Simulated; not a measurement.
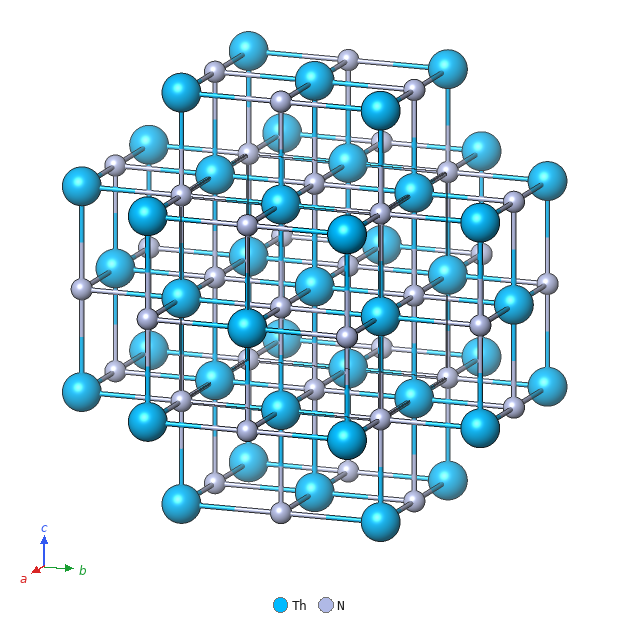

The figure gives a ball-and-stick picture of the atoms, viewed slightly off an axis. The frame is the drawn cell (a repeat of the simulation cell); atoms at its boundary are shown with their periodic copies. Outside the box, the atoms bonded to those within are drawn.

Size of the cell: a = 5.17 Å, b = 5.17 Å, c = 5.17 Å, α = 91.15°, β = 90.00°, γ = 90.00°.

Pairs joined by sticks: N–Th up to 3.26 Å (cut-off distances).

The composition is ThN.

> What lies around Th?

Six N in an octahedral arrangement at about 2.6 Å.

> Give the coordination environment of N.

Each N has six Th in an octahedral arrangement at about 2.6 Å.

> Does the bonding give isolated units, chains, sheets or a framework?

The bonds build a three-dimensional framework.

> Name the symmetric structure of which this is a distorted version.

Strictly the space group is Immm (No. 71, within 0.01 Å). It is a distorted form of a face-centred cubic structure, space group Fm-3m (No. 225) within 0.25 Å: rock salt (NaCl type).

The structure comes from a structure type known for this compound. The cell was then strained or its atoms displaced on purpose. A calculation with the program used it as input.

Run time: a run of the r2SCAN single point behind this (2 atoms in its input) took 18 s of wall time on 2 threads (processor not recorded). Command: `dft run input.yaml --threads 2 --pin off --max-ram 2662MiB --backend cpu --events-out ev --progress --plain --runs-dir out`. The program was a development build.
